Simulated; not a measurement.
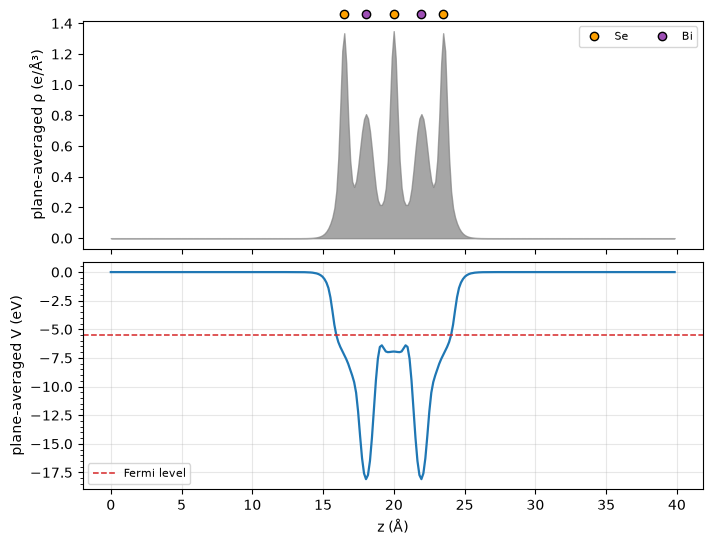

Bi₂Se₃ (slab). Plane average of the electrostatic potential energy of an electron and of the valence charge density (pseudo) across the slab. Circles mark the heights of the atoms.

Built by placing these elements on a known structure type.

These are results of DFT PBE+D3(BJ), scalar-relativistic, plane waves, PAW, not measurements.

In a PAW calculation such maps are meaningful between the atoms, not at the nuclei.

**How far above the Fermi level of the calculation is the vacuum level?**

5.5 eV. The slab has a gap, so where the Fermi level lies in it, or at its edge, is a convention, and this isn't a work function in the metallic sense.

**How thick is the slab, and how wide the vacuum?**

The outermost nuclei are 7.0 Å apart, in 5 atomic planes; the rest of the cell's height, 32.9 Å, is vacuum.

Cost: a run of the PBE+D3(BJ) single point behind this (5 atoms in its input) took 13 s of wall time on 8 threads of AMD EPYC 9R14 (Zen 4). The host was shared, and the program was a development build.
